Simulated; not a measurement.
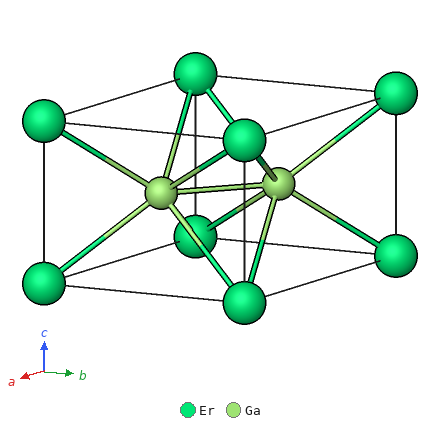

ErGa2, space group P6/mmm (No. 191), a = 4.397 Å, b = 4.397 Å, c = 3.617 Å, α = 90.00°, β = 90.00°, γ = 120.00°

```
site  Wyckoff       x       y       z
  Er       1a  0.0000  0.0000  0.0000
  Ga       2d  0.3333  0.6667  0.5000
```

Source: the end point of a relaxation at fixed volume with DFT PBEsol, scalar-relativistic, plane waves, PAW.

Q: Compute the Voronoi cell of each site (no radii): faces and volume.

A:
```csv
site,faces above 1 % of the sphere,volume (Å³),solid angle by neighbour (%)
Er,14,21.92,Ga 94 Er 6
Ga,11,19.32,Ga 53 Er 47
```

Weighted by multiplicity the volumes add up to the cell volume, 60.6 Å³.

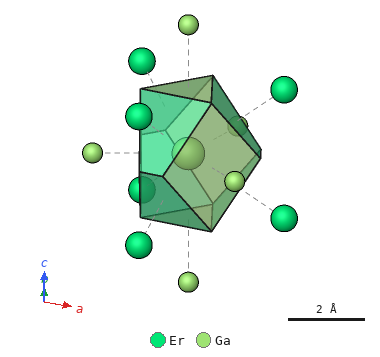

The computed Voronoi cell of Ga, with the neighbours that bound it.

Timing: the PBEsol fixed-volume relaxation behind this (3 atoms in its input) took 35 s (wall time) on 4 threads (processor not recorded). The program was a development build.
